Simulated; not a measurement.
Band-structure calculation of AlGaN2 (part 2 of 2)

Continued. System: AlGaN2 (4 atoms in the cell). Method: DFT, HSE06, plane waves, PAW, no spin polarisation; cutoff 420 eV, 6×6×4 k-mesh, fixed occupations. The structure was built on a prototype by a generator; it need not be a known phase. The geometry comes from this level: r2SCAN (a point of a series of strains). It belongs to a series of runs on one base structure; here: shear_xy strain -2.8%.

Geometry of the input (Å; fractional positions):
```
3.1385  -0.0435  0.0000
-0.0435  3.1385  0.0000
0.0000  0.0000  4.4227
Al 0.0000  0.0000  0.0000
N  -0.0000  0.5000  0.2391
Ga 0.5000  0.5000  0.5000
N  0.5000  -0.0000  0.7609
```

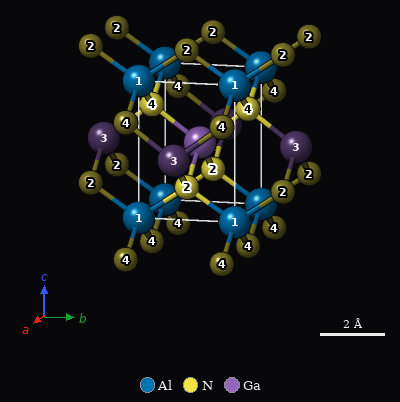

**Figure 1.** The structure (ball-and-stick view of the cell of the calculation, seen slightly off an axis; neighbours outside the cell are drawn fainter; atoms are numbered from 1 in the order of the input).

Output, continued
```
--- Per-component energies (eV) ---
  E_band       = -50.096464
  E_kinetic    = 406.792929
  E_local      = -2469.183362  (includes V_loc(G=0)·N_el)
  E_nonlocal   = 529.051332
  E_hartree    = 1122.644626
  E_xc         = -186.218195
  E_vxc        = -194.154280  (∫ρ·V_xc dr)
  E_exx        = -79.929519  (= α·E_x^exact, valence–valence)
  E_paw        = -2682.557074  (= ΣΔE_a)
  E_vpaw       = -408.031967  (= ΣTr[D̂ρ^β])
  E_aug_tail   = 0.000086  (compensation charges beyond the density's cutoff)
  E_ewald      = -1733.663766
  E_core_change = 0.023105  (= ΣΔE_core)
  E_smearing   = -0.000000  (= −TS)
  E_closure    = 0.000001  (closes the sum)
  Σ components = -5093.039836   (vs F -5093.039836, Δ=9.09e-13)
--- Forces (eV/Å), atoms counted from 1 ---
  atom   1  Al     0.00000000     0.00000000     0.00000000
  atom   2  N     -0.00000000     0.00000000     0.02967663
  atom   3  Ga     0.00000000     0.00000000     0.00000000
  atom   4  N      0.00000000     0.00000000    -0.02967663
  max |Σ_I F_I| component: 1.04e-17 eV/Å
--- Stress (GPa, compression-positive) ---
       -0.388974       1.947685       0.000000
        1.947685      -0.388974       0.000000
        0.000000      -0.000000      -0.232348
  P = ⅓ Tr σ = -0.3368 GPa (-3.368 kbar)
--- Band table (eV; the first three rows and the last of 39) ---
  k-point 0: bands = ["-9.4325", "-8.4547", "-7.6240", "-7.6174", "-7.5514", "-7.4193", "-5.7029", "1.6074", "5.0405", "5.0488", "7.3601", "7.5018", "7.6269", "11.7291", "12.2980", "16.6777", "20.5136", "20.5787"]
  k-point 1: bands = ["-9.2031", "-8.4136", "-7.6271", "-7.6205", "-7.5440", "-7.4191", "-6.2867", "2.3469", "5.3166", "5.3413", "6.2126", "7.1085", "7.2054", "12.7532", "13.3253", "17.0263", "19.4384", "20.8693"]
  k-point 2: bands = ["-8.9326", "-8.2825", "-7.6302", "-7.6236", "-7.5120", "-7.4181", "-6.9895", "3.4920", "4.8254", "5.8235", "5.8780", "6.4924", "6.5410", "14.1443", "14.3749", "17.2421", "18.3722", "20.2543"]
  k-point 38: bands = ["-8.4520", "-8.4225", "-7.5997", "-7.4696", "-7.4309", "-5.4921", "-5.4575", "2.1052", "2.7922", "3.3748", "3.9726", "4.1625", "4.1714", "15.0782", "15.1182", "18.3677", "20.0628", "20.3380"]
```

File bands.tsv
```
# k_distance	band_0	band_1	band_2	band_3	band_4	band_5	band_6	band_7	band_8	band_9	band_10	band_11	band_12	band_13	band_14	band_15	band_16	band_17
# fermi_ev = 7.626915
# lock_threshold_ev = 1e-6
# [0, 0, 0] at k_distance = 0.000000
# [0, 0.5, 0] at k_distance = 1.001283
# [0.5, 0.5, 0] at k_distance = 2.002567
# [0, 0, 0.5] at k_distance = 3.604202
# [0, 0.5, 0.5] at k_distance = 4.605486
# [0.5, 0.5, 0.5] at k_distance = 5.606769
# levels_relative_to = fermi_ev
# free_energy_ev = -5093.039836
# largest_residual_norms_ev = 7.165e-4 5.328e-4 8.669e-4 6.501e-4 9.703e-4 6.302e-4 3.609e-4 3.217e-4 7.392e-4 8.004e-4 9.427e-4 1.038e-3 1.213e-3 5.471e-4 5.496e-4 1.321e-3 1.339e-3 1.284e-3
0.000000	-17.059389	-16.081627	-15.250958	-15.244351	-15.178300	-15.046197	-13.329783	-6.019561	-2.586429	-2.578121	-0.266845	-0.125092	0.000000	4.102197	4.671047	9.050745	12.886730	12.951783
1.001283	-16.246860	-16.034227	-15.231720	-15.145547	-15.112999	-14.199363	-13.845449	-5.655561	-4.919214	-3.209233	-3.138113	-1.190122	-0.744583	8.582631	8.771439	9.469756	9.841298	11.872494
2.002567	-16.023551	-16.023287	-15.234092	-15.095494	-15.074136	-13.319560	-13.179310	-6.526182	-5.465383	-2.643072	-2.616251	-2.386541	-2.375674	4.349898	4.510924	7.839597	10.129389	14.417303
3.604202	-16.559550	-15.909458	-15.257131	-15.250495	-15.138876	-15.045037	-14.616444	-4.134880	-2.801479	-1.803406	-1.748931	-1.134559	-1.085895	6.517358	6.747993	9.615153	10.745330	12.627339
4.605486	-16.303862	-15.987682	-15.236190	-15.117843	-15.098378	-14.118435	-13.563820	-7.321053	-6.750159	-1.184135	-1.049629	-0.683844	-0.593752	6.668270	7.946812	10.852359	11.082507	11.702693
5.606769	-16.078895	-16.049421	-15.226660	-15.096481	-15.057828	-13.119035	-13.084399	-5.521733	-4.834692	-4.252085	-3.654267	-3.464463	-3.455480	7.451304	7.491251	10.740736	12.435913	12.711060
```

File rho_z.tsv
```
# z_ang	rho[e/angstrom^3]
# format = dft-planar-average/11
# lattice	3.138469212	-0.043467799	0.000000000
# lattice	-0.043467799	3.138469212	0.000000000
# lattice	0.000000000	0.000000000	4.422720717
# sites	4
# site	13	0.000000000	0.000000000	0.000000000
# site	7	-0.021733899	1.569234606	1.057440495
# site	31	1.547500707	1.547500707	2.211360358
# site	7	1.569234606	-0.021733899	3.365280221
0.000000	1.779275e-1
0.147424	1.911845e-1
0.294848	2.325000e-1
0.442272	3.033759e-1
0.589696	4.015860e-1
0.737120	5.066465e-1
0.884544	5.832805e-1
1.031968	6.130572e-1
1.179392	6.010340e-1
1.326816	5.539032e-1
1.474240	4.901130e-1
1.621664	4.611129e-1
1.769088	5.643730e-1
1.916512	9.321657e-1
2.063936	1.515207e0
2.211360	1.831223e0
2.358784	1.515207e0
2.506208	9.321657e-1
2.653632	5.643730e-1
2.801056	4.611129e-1
2.948480	4.901130e-1
3.095905	5.539032e-1
3.243329	6.010340e-1
3.390753	6.130572e-1
3.538177	5.832805e-1
3.685601	5.066465e-1
3.833025	4.015860e-1
3.980449	3.033759e-1
4.127873	2.325000e-1
4.275297	1.911845e-1
```

File v_z.tsv
```
# z_ang	v_es[eV]	v_tot[eV]
# format = dft-planar-average/11
# xc	hse06
# density_cutoff_ev	1680
# datasets	Al=:simpson_from_first_knot:soft:fock:shift=0	N=:simpson_from_first_knot:soft:fock:shift=0	Ga=:simpson_from_first_knot:soft:fock:shift=0
# lattice	3.138469212	-0.043467799	0.000000000
# lattice	-0.043467799	3.138469212	0.000000000
# lattice	0.000000000	0.000000000	4.422720717
# sites	4
# site	13	0.000000000	0.000000000	0.000000000
# site	7	-0.021733899	1.569234606	1.057440495
# site	31	1.547500707	1.547500707	2.211360358
# site	7	1.569234606	-0.021733899	3.365280221
0.000000	6.078930e0	-2.380753e0
0.147424	6.028025e0	-2.440863e0
0.294848	5.861126e0	-2.655992e0
0.442272	5.267754e0	-3.348213e0
0.589696	4.317200e0	-4.438877e0
0.737120	3.469324e0	-5.538615e0
0.884544	2.949857e0	-6.296078e0
1.031968	2.818766e0	-6.524632e0
1.179392	3.142711e0	-6.205389e0
1.326816	3.766151e0	-5.514379e0
1.474240	4.374074e0	-4.800700e0
1.621664	4.839298e0	-4.240666e0
1.769088	4.924952e0	-4.103126e0
1.916512	4.590566e0	-4.414215e0
2.063936	4.282053e0	-4.725682e0
2.211360	4.186004e0	-4.826369e0
2.358784	4.282053e0	-4.725682e0
2.506208	4.590566e0	-4.414215e0
2.653632	4.924952e0	-4.103126e0
2.801056	4.839298e0	-4.240666e0
2.948480	4.374074e0	-4.800700e0
3.095905	3.766151e0	-5.514379e0
3.243329	3.142711e0	-6.205389e0
3.390753	2.818766e0	-6.524632e0
3.538177	2.949857e0	-6.296078e0
3.685601	3.469324e0	-5.538615e0
3.833025	4.317200e0	-4.438877e0
3.980449	5.267754e0	-3.348213e0
4.127873	5.861126e0	-2.655992e0
4.275297	6.028025e0	-2.440863e0
```

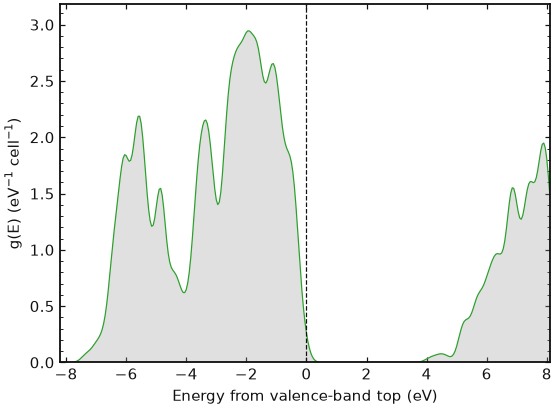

**Figure 2.** Density of states (the curve is built from the levels of the k mesh with Gaussians 0.4 eV wide, which also blur the band edges), with energies from the valence-band top. There is a gap of 4.10 eV on the k-point mesh. Small ripples come from the finite k-point mesh.

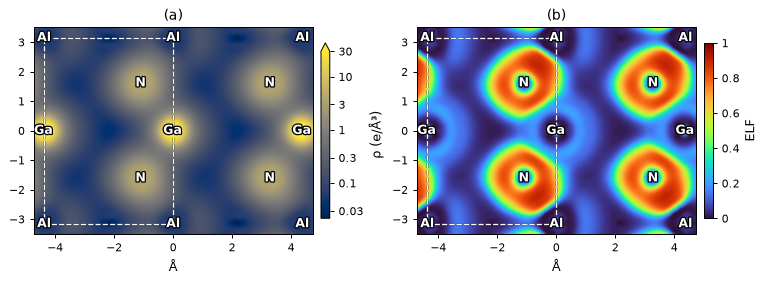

**Figure 3.** (a) valence pseudo-density; (b) electron localisation function on the (011) plane of the conventional cell. The plane passes through Al, N and Ga nuclei. Al–N (1.89 Å): the density is about 0.7 e/Å³ at the midpoint; the ELF peaks at about 0.90 between the atoms (a shared but strongly polarised pair). Ga–N (1.95 Å): ρ is about 0.74 e/Å³ halfway; the ELF is about 0.45 at the midpoint. Away from the nuclei the density in this plane falls to 0.02 e/Å³ at its lowest. In a PAW calculation such maps are meaningful between the atoms, not at the nuclei.

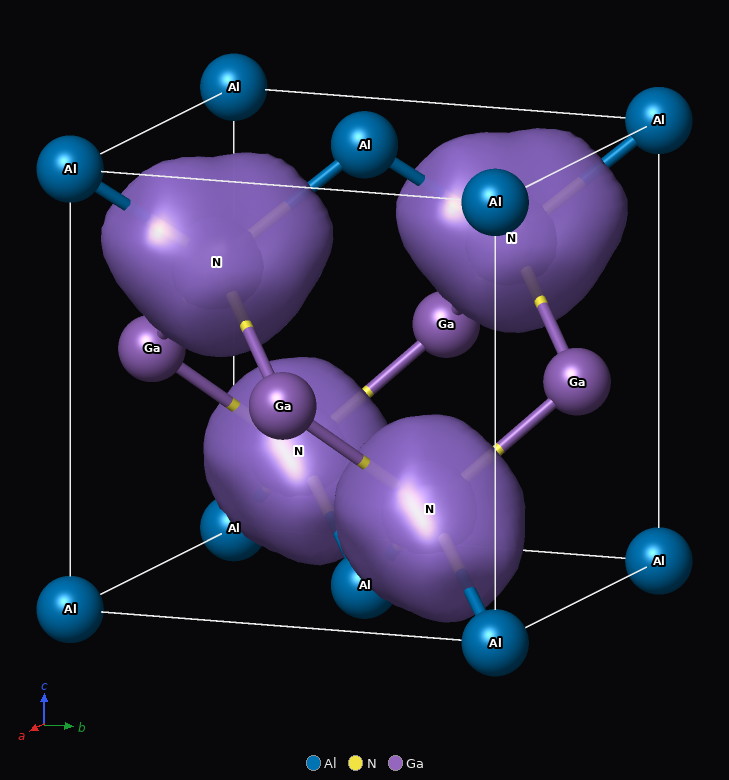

**Figure 4.** Isosurface of the electron localisation function at 0.7 (purple), seen slightly off an axis. Core shells and regions of very low density are left out. Sticks mark near contacts. The outline is the cell set on symmetry axes. Along the contacts the grid gives the following. Ga–N (1.95 Å): the ELF is about 0.45 at the midpoint.

Results in brief

```tsv
quantity	value
outcome	converged
space group (tolerance 0.01 Å)	C222 (21)
electrons treated	26
free energy	−5093.0398 eV
Fermi energy	7.627 eV
gap on the k-point mesh	4.10 eV
pressure	−0.34 GPa
largest force (length of the vector)	0.030 eV/Å
wall time	25 s (CPU time 86 s)
peak memory	1.6 GiB
```

Remarks

Warnings of the run: the exchange loop's threshold is looser than advised for the stress; the SCF threshold is looser than advised for the printed stress.
